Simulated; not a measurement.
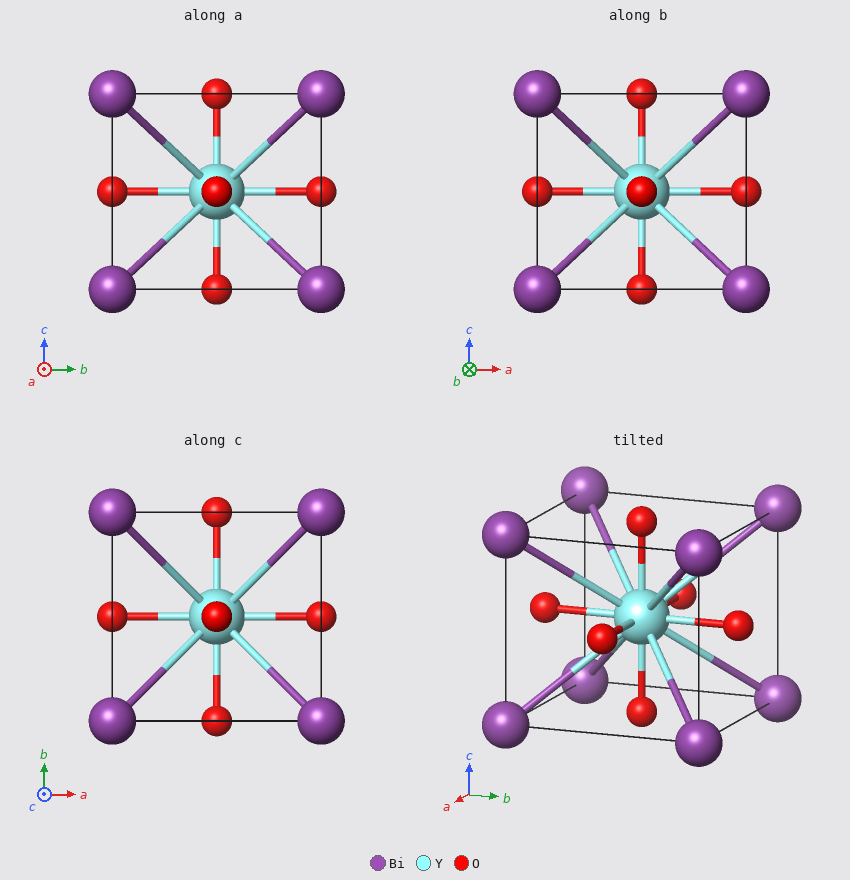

The crystal in a ball-and-stick representation, seen along the a axis, along the b axis, along the c axis and slightly off an axis. Atoms at the boundary of the conventional unit cell (the box) are drawn once for each face, edge or corner they touch.

Lattice parameters: a = 4.514 Å, b = 4.514 Å, c = 4.228 Å, α = 90.00°, β = 90.00°, γ = 90.00°. Put a along x and b in the xy plane.

> Express the structure as a POSCAR file.

```
Bi Y O
1.0
     4.514    0.000    0.000
     0.000    4.514    0.000
     0.000    0.000    4.228
Bi Y O
1 1 3
Direct
  0.0000 0.0000 0.0000
  0.5000 0.5000 0.5000
  0.5000 0.5000 0.0000
  0.5000 0.0000 0.5000
  0.0000 0.5000 0.5000
```

It goes back to a structure type filled with these elements by a generator (whether the compound takes this form wasn't checked). The cell was then strained or its atoms displaced on purpose. The program was used for an electronic-structure calculation on it.

At this level of theory the cell isn't at rest (stretched, at -5 GPa), so its distances can differ from those at equilibrium, the more so the softer the solid.

Cost: the PBE single point behind this (5 atoms in its input) took 6.1 s of wall time on 2 threads (processor not recorded). The program was a development build.
